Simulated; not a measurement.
# ZnSnN₂: what the fields show

Input

```
crystal:
  lattice:
    - [3.4069092449, 0.0, 0.0]
    - [0.0, 5.886651926, 0.0]
    - [0.0, 0.0, 5.5365512176]
  atoms:
    - { symbol: Zn, position: [0.0, 0.1679550828, 0.4985122673] }
    - { symbol: Zn, position: [0.0, 0.8320449172, 0.9985122673] }
    - { symbol: Sn, position: [0.5, 0.3284712233, -0.0001005763] }
    - { symbol: Sn, position: [0.5, 0.6715287767, 0.4998994237] }
    - { symbol: "N", position: [0.0, 0.1607683738, 0.8729618562] }
    - { symbol: "N", position: [0.5, 0.3336164166, 0.3786264528] }
    - { symbol: "N", position: [0.5, 0.6663835834, 0.8786264528] }
    - { symbol: "N", position: [0.0, 0.8392316262, 0.3729618562] }
basis:
  ecutwfc: 500
kpoints:
  mp_grid: { grid: [10, 6, 6] }
  band_path:
    path:
      - [[0.0, 0.0, 0.0], [0.5, 0.0, 0.0], [0.5, 0.5, 0.0], [0.0, 0.5, 0.0], [0.0, 0.0, 0.0], [0.0, 0.0, 0.5], [0.5, 0.0, 0.5], [0.5, 0.5, 0.5], [0.0, 0.5, 0.5], [0.0, 0.0, 0.5]]
      - [[0.5, 0.0, 0.0], [0.5, 0.0, 0.5]]
      - [[0.0, 0.5, 0.0], [0.0, 0.5, 0.5]]
      - [[0.5, 0.5, 0.0], [0.5, 0.5, 0.5]]
    npoints: 14
hamiltonian:
  xc: r2scan
scf:
  occupations: { method: gaussian, width: 0.1 }
  n_extra_bands: 20
output:
  forces: true
  stress: true
  eigenvalues: true
  populations: true
  dos: { projected: true, de: 0.02, nscf_kmesh: { grid: [12, 8, 8] } }
  bader: true
  write_density: true
  write_potential: true
  elf: true
  volumetric_format: npy
```

Launched as:

```sh
dft run input.yaml --threads 1 --pin off --max-ram 2560MiB --backend cpu --events-out ev --progress --plain --runs-dir out
```

Below, planes, directions and counts refer to the conventional cell (a = 3.41 Å, b = 5.89 Å, c = 5.54 Å, α = 90.00°, β = 90.00°, γ = 90.00°).

Space group Pmc2₁; a generated structure, not necessarily the stable one; computed pressure about −5 GPa in this cell.

These are results of an electronic-structure code, DFT r2SCAN, scalar-relativistic, plane waves, PAW, not measurements.

The density is the valence pseudo-density of a PAW calculation; it isn't the true density close to the nuclei.

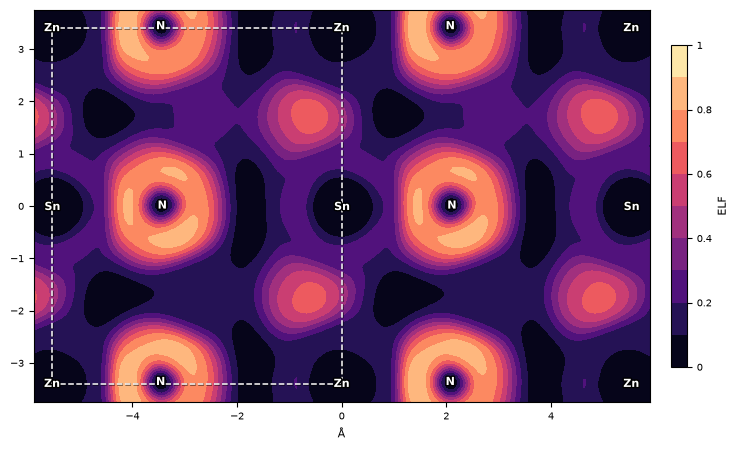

Figure 1. Electron localisation function on the (11̄0) plane of the conventional cell.

What does the map show?

Answer. The section cuts through Zn, Sn and N sites.
Zn–N (2.07 Å): the ELF peaks at about 0.85 in the valence shell of N, 0.6 Å from its nucleus, and is about 0.30 at the midpoint.
Sn–N (2.10 Å): the ELF peaks at about 0.80 in the valence shell of N, 0.7 Å from its nucleus, and is about 0.35 at the midpoint.

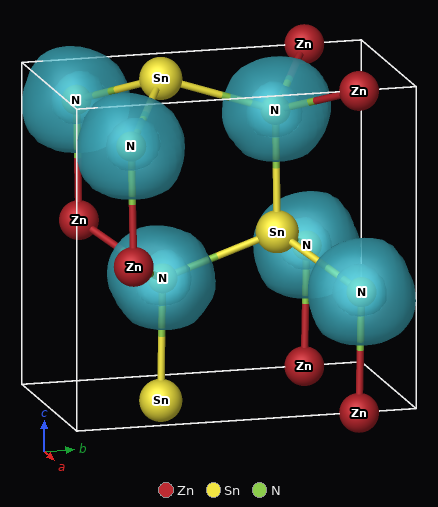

Figure 2. Isosurface of the electron localisation function at 0.7 (cyan), seen slightly off an axis. Only the valence region is drawn (cores and ρ < 0.01 e/Å³ removed). Sticks mark near contacts.

Identify the bonds, lone pairs and shells in this picture.

Answer. The ELF exceeds this value in four regions wrapped around N (the valence shell of each), counted in one cell of 8 atoms. Regions shared between cells count once. Profiles from the grid: Zn–N (2.06 Å): the ELF peaks at about 0.85 in the valence shell of N, 0.7 Å from its nucleus, and is about 0.35 at the midpoint. Sn–N (2.09 Å): the ELF peaks at about 0.80 in the valence shell of N, 0.7 Å from its nucleus, and is about 0.35 at the midpoint.

What Bader charges does the calculation give?

Answer. Electrons move from Zn and Sn towards N. Bader charges: Zn +1.12, Sn +1.98 and N −1.55 e.

Metal or insulator at this level of theory?

Answer. It is gapped, with a Kohn–Sham gap of 0.34 eV on the k-point mesh (the band edges may lie off the mesh, which would make the gap smaller).

The r2SCAN single point behind this (8 atoms in its input) needed 8.9 min of wall time on one thread of Intel Xeon Platinum 8259CL (Skylake/Cascade Lake), with a peak memory of 1.3 GiB. The host was shared, and the program was a development build.
